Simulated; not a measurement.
The calculation's input:

```
crystal:
  lattice:
    - [2.0676574488, 1.1937625847, 10.604089719]
    - [-2.0676574488, 1.1937625847, 10.604089719]
    - [0.0, -2.3875251694, 10.604089719]
  atoms:
    - { symbol: La, position: [0.6193151365, 0.6193151365, 0.6193151365] }
    - { symbol: La, position: [0.3806848635, 0.3806848635, 0.3806848635] }
    - { symbol: Ag, position: [0.1941240404, 0.1941240404, 0.1941240404] }
    - { symbol: Ag, position: [0.8058759596, 0.8058759596, 0.8058759596] }
    - { symbol: S, position: [0.1069738685, 0.1069738685, 0.1069738685] }
    - { symbol: S, position: [0.8930261315, 0.8930261315, 0.8930261315] }
    - { symbol: O, position: [0.6939683883, 0.6939683883, 0.6939683883] }
    - { symbol: O, position: [0.3060316117, 0.3060316117, 0.3060316117] }
basis:
  ecutwfc: 420
kpoints:
  mp_grid: { grid: [12, 12, 12] }
  band_path:
    path:
      - [[0.0, 0.0, 0.0], [0.5, 0.5, 0.5], [0.82488448, 0.17511552, 0.5]]
      - [[0.5, -0.17511552, 0.17511552], [0.5, 0.0, 0.0], [0.0, 0.0, 0.0], [0.33755776, -0.33755776, 0.0]]
      - [[0.66244224, 0.0, 0.33755776], [0.5, 0.0, 0.5], [0.0, 0.0, 0.0]]
    npoints: 14
hamiltonian:
  xc: pbe
scf:
  occupations: { method: gaussian, width: 0.02 }
  n_extra_bands: 20
output:
  forces: true
  stress: true
  eigenvalues: true
  populations: true
  dos: { projected: true, de: 0.02, nscf_kmesh: { grid: [18, 18, 18] } }
  bader: true
  write_density: true
  write_potential: true
  elf: true
  volumetric_format: npy
```

Run with:

```sh
dft run input.yaml --threads 1 --pin off --max-ram 2560MiB --backend cpu --events-out ev --progress --plain --runs-dir out
```

Below, planes, directions and counts refer to the conventional cell (a = 4.14 Å, b = 4.14 Å, c = 31.81 Å, α = 90.00°, β = 90.00°, γ = 120.00°).

Space group R-3m; a cell that goes back to a database of computed crystals (as listed there, or changed since), not necessarily the ambient phase; a generated structure, not necessarily the stable one.

These are results of DFT PBE, scalar-relativistic, plane waves, PAW, not measurements.

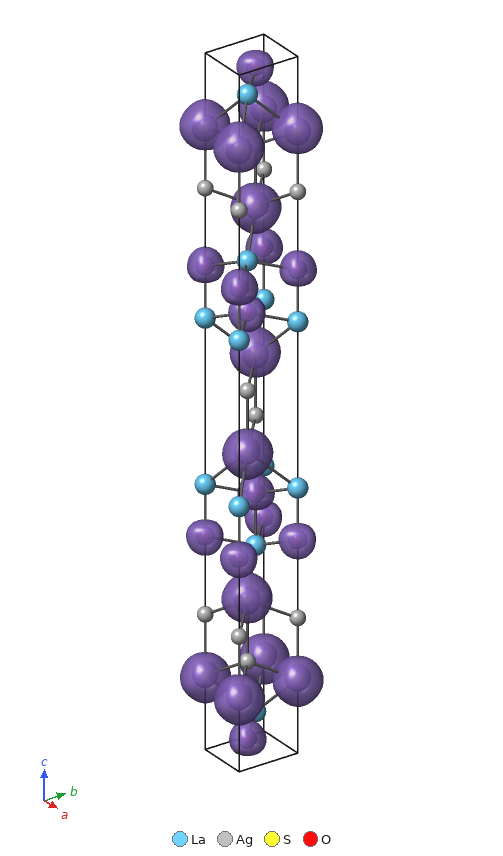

LaAgSO. Isosurface of the ELF at 0.75 (purple), seen slightly off an axis. Only the valence region is drawn (cores and ρ < 0.01 e/Å³ removed). Sticks mark near contacts.

In a PAW calculation such maps are meaningful between the atoms, not at the nuclei.

Identify the bonds, lone pairs and shells in this picture.

The surface consists of six regions wrapped around O (the valence shell of each) and six regions wrapped around S (the valence shell of each), counted in one cell of 24 atoms. Any copies at cell faces, edges or corners count once. Profiles from the grid: La–O (2.37 Å): the ELF is about 0.30 at the midpoint (a closed-shell, largely ionic contact). Ag–S (2.60 Å): the ELF peaks at about 0.85 in the valence shell of S, 0.8 Å from its nucleus, and drops to about 0.15 between the two atoms.

Metal or insulator at this level of theory?

It is gapped, with a Kohn–Sham gap of 1.6 eV at the computed k-points, an upper bound to the gap of this method.

Which way does charge flow, and how much by Bader's partition?

Electrons move from La towards S and O. Bader charges: La +1.97, Ag +0.33, S −0.98 and O −1.32 e.

Timing: the PBE single point behind this (8 atoms in its input) took 7.5 min of wall time on one thread of Arm Neoverse V1, with a peak memory of 1.9 GiB. The host was shared, so the time is rough. The program was a development build.
